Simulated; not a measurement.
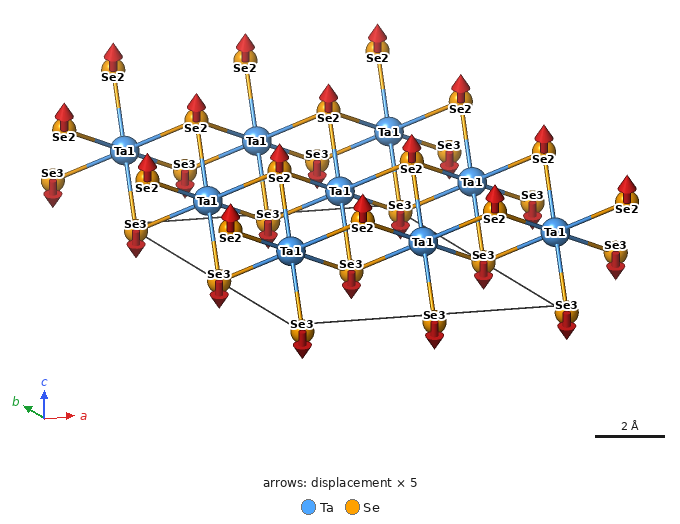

A relaxation of a free-standing layer of TaSe₂ (a generated structure, set up in P-3m1) (coarse preliminary run). The starting structure is drawn; red arrows show the displacements (the part carried along by the change of the cell is left out), magnified 5 times.

A ball-and-stick model of the 2 × 2 repeat of the cell, outlined in the plane, without the vacuum, seen from a free direction.

Computed with DFT PBE, scalar-relativistic, plane waves, PAW. Settings: plane-wave cutoff 420 eV; k-point mesh 6 × 6 × 1; occupations gaussian; smearing width 0.1 eV; no spin polarisation; cell and atoms relaxed; force threshold 0.04 eV/Å; at most 70 steps.

> Atoms of which element are displaced furthest, and by how much?

Selenium: up to 0.18 Å, against 0.00 Å for tantalum.

> Describe the change and its energy.

The largest moves, 0.18 Å, are those of Se2 and Se3. Se2 goes along the normal (+c). Ta stays in place. In the plane the drawn cell goes a 7.801 → 7.046 Å (−9.7 %), b 7.801 → 7.046 Å (−9.7 %). Among the contacts that change: Ta1–Se2 2.680 → 2.611 Å. Bond angles that change, for instance: Ta1–Se3–Ta1 93.4° → 84.9°, Se2–Ta1–Se3 86.6° → 95.1°, Se2–Ta1–Se2 93.4° → 84.9°. The energy falls by 195 meV per atom in 4 accepted moves (6 points after the start). The largest force component goes from 0.16 to 0.0026 eV/Å. The line search rejected the trial step at point 2 of the run, counted from 0. At 1 point the geometry stayed and the basis and grid were re-selected for the new cell (energy shift of 0.4 meV per atom at most each time). The program noted that it reset the height of the cell.

Limits of the set-up: the cell has an odd number of electrons but was run without spin polarisation; an odd number of electrons was run without spin polarisation, which fails if the electron would localise.

Timing: the PBE cell relaxation behind this (3 atoms in its input) needed 38 s of wall time on one thread of Arm Neoverse V2, with a peak memory of 0.54 GiB. The command was `dft run input.yaml --threads 1 --pin off --max-ram 2560MiB --backend cpu --events-out ev --progress --plain --runs-dir out`. The host was shared, and the program was a development build.
